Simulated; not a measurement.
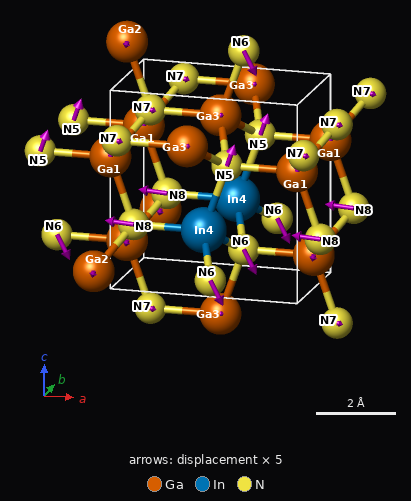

A relaxation of a crystal of InGa$_{3}$N$_{4}$ (a generated structure, set up in Pm). The starting structure is drawn; purple arrows show the displacements (the part carried along by the change of the cell is left out), magnified 5 times.

The picture is a ball-and-stick view of the cell of the calculation, seen slightly off an axis.

Theory: DFT, PBE, plane waves, PAW. Settings: plane-wave cutoff 420 eV; k-point mesh 6 × 8 × 4; occupations fermi dirac; smearing width 0.02 eV; no spin polarisation; cell and atoms relaxed; force threshold 0.005 eV/Å.

Q: Atoms of which element are displaced furthest, and by how much?

A: Nitrogen: up to 0.16 Å, against 0.04 Å for gallium.

Q: Describe the change and its energy.

A: N8 moves most relative to the cell: 0.16 Å along −a. By element the largest moves are N 0.16 Å, Ga 0.04 Å, In 0.01 Å. Cell: a 4.983 → 5.382 Å (+8.0 %), b 3.051 → 3.299 Å (+8.1 %), c 5.285 → 5.751 Å (+8.8 %). Volume +27.1 %. Among the contacts that change: In4–N8 1.869 → 2.174 Å, In4–N5 1.869 → 2.147 Å, In4–N6 1.869 → 2.116 Å, Ga2–N7 1.869 → 2.017 Å. Bond angles that change, for instance: In4–N6–In4 109.5° → 102.4°, N6–In4–N6 109.5° → 102.4°, Ga1–N8–Ga2 109.5° → 114.7°. The space group stays Pm (No. 6). After 7 accepted moves (9 points after the start) the energy has fallen by 4.634 eV per cell of the calculation. Largest force component: 5.3 eV/Å at the start, 0.0029 eV/Å at the end. Pressure: 69.18 GPa at the start and 0.01 GPa at the end. The SCF was repeated twice at an unchanged geometry on a basis and grid sized afresh for the cell, which shifted the energy by 0.177 eV per cell of the calculation at most. Cost: 63 s on 4 threads of Arm Neoverse V2, with other jobs on the host, peak memory 0.55 GiB.
